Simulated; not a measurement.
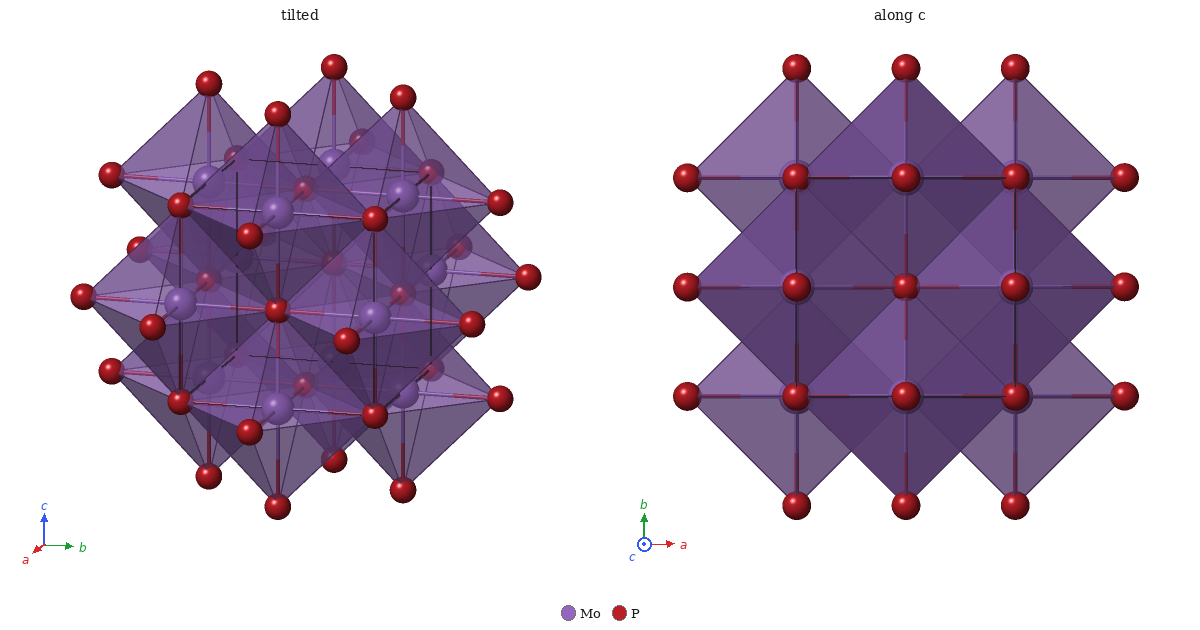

Drawn in the polyhedral manner and seen slightly off an axis and along the c axis. The lines enclose the unit cell; boundary atoms appear with their images. A few atoms beyond the faces are included. Cell: a = 4.89 Å, b = 4.89 Å, c = 4.89 Å, α = 90.04°, β = 90.04°, γ = 89.96°.

The structure comes from a random cell made by a generator, so it need not be a real form of the compound. Earlier steps of the study, as a rule a relaxation of our own, may have changed the cell and positions, so they can lie some per cent off the listed ones. It went into a calculation with the program.

**In words:**

It has the composition Mo3P4. Within 0.01 Å the space group is Pm-3m (No. 221), primitive cubic. Counting shared atoms by their share gives 3 Mo, 4 P, or 7 atoms. The polyhedra are MoP6 octahedra; they share corners and edges. The coordination shell of Mo holds six P in an octahedral arrangement at about 2.4 Å. The bonds build a three-dimensional framework.

Results below were computed with DFT PBE, scalar-relativistic, plane waves, PAW; the settings were a kinetic-energy cutoff of 420 eV, k-points about 0.11 Å⁻¹ apart, Gaussian smearing of 0.1 eV, no spin polarisation.

**What is the band gap, if any?**

No gap: in this calculation bands cross the Fermi level.

**List the Bader charges.**

Mo +0.93 e; P -0.89 to -0.63 e.

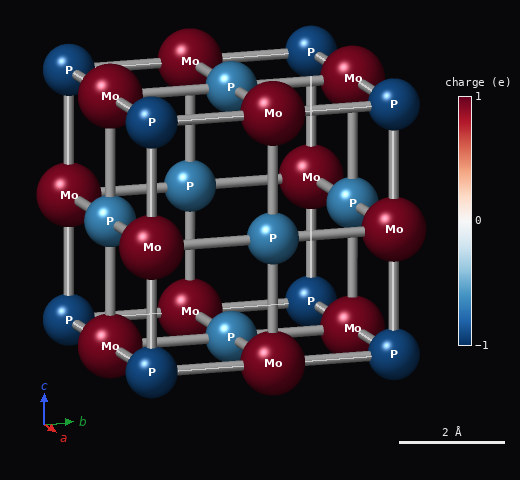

The atoms coloured by those charges. The run's cell of 7 atoms is drawn, so axes and origin can differ from the first picture.

**Is this the optimised geometry for these settings?**

Yes. All forces vanish to within 0.01 eV/Å. The pressure is 0.0 GPa, close to zero.

The PBE single point behind this (7 atoms in its input) took 4.3 min on one thread of Intel Xeon Platinum 8488C (Sapphire Rapids), with a peak memory of 1.4 GiB. The command was `dft run input.yaml --threads 1 --pin off --max-ram 2560MiB --backend cpu --events-out ev --progress --plain --runs-dir out`. The host was shared with other jobs. The program was a development build.
